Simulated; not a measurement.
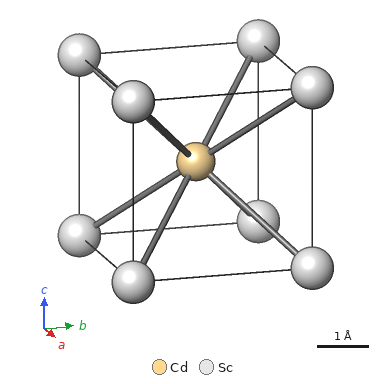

The image is a ball-and-stick drawing of a crystal, viewed slightly off an axis. The conventional unit cell is drawn as a box. Cell: a = 3.70 Å, b = 3.70 Å, c = 3.70 Å, α = 90.00°, β = 90.00°, γ = 90.00°.

The geometry is that of a generated cell, made by putting these elements into a known structure type (the compound may or may not exist in this form), without relaxation. It went into a calculation with the program.

Q: Explain the picture.

A: Formula: ScCd. The symmetry is that of Pm-3m (No. 221), on a primitive cubic lattice. The arrangement is known as caesium chloride (CsCl, B2) type. Atoms per cell: 2 (1 Sc, 1 Cd). Cd bonds to eight Sc in a cubic arrangement at about 3.2 Å. Sc bonds to eight Cd in a cubic arrangement at about 3.2 Å. The bonds build a three-dimensional framework.

Electronic-structure method: DFT, PAW plane waves, r2SCAN, spin-orbit. Parameters: a 500 eV plane-wave basis, k-point mesh 9×9×9, Fermi-Dirac smearing of 0.1 eV, no moments seeded, so the run stays non-magnetic, spinor wavefunctions.

Q: What does the calculation say: metal or gapped?

A: No gap: in this calculation bands cross the Fermi level.

Q: List the Bader charges.

A: Sc +1.42 e; Cd -1.42 e.

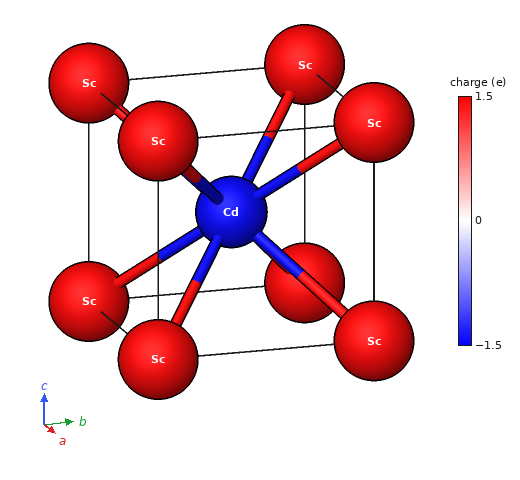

The atoms coloured by those charges. The run's cell of 2 atoms is drawn.

Q: Is this the optimised geometry for these settings?

A: No. All forces vanish to within 0.01 eV/Å. The pressure is -7.9 GPa, so the cell would contract.

The run behind this (2 atoms in its input) took 35 s of wall time on 2 threads (processor not recorded). The program was a development build.
